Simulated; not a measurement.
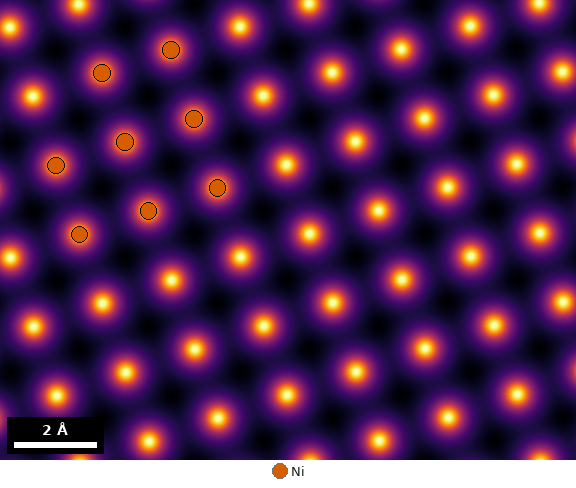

Map of the projected electrostatic potential of Ni (Fd-3m, No. 227) along [001]. Computed as the sum of neutral-atom potentials (tabulated electron scattering factors, B = 0.3 Å²) projected along the beam and smoothed by 0.25 Å; brighter is more positive. The display is stretched by a gamma of 0.6; percentages refer to the linear signal. Structure used: the end point of a relaxation with DFT PBEsol, scalar-relativistic, plane waves, PAW; the starting structure was generated, so it need not be a known form of this composition.

Coloured dots in one corner mark the columns of the model.

### What can be read from this image?

The columns repeat on a square net with a repeat of 1.77 Å (plane group p4mm). All columns are alike (Ni). The shortest distance between visible columns is 1.77 Å in projection. Along the beam the structure repeats every 5.01 Å (by the cell; the image doesn't show it).

Run time: the PBEsol cell relaxation behind this (2 atoms in its input) took 2.8 min of wall time on one thread (processor not recorded). The program was a development build.
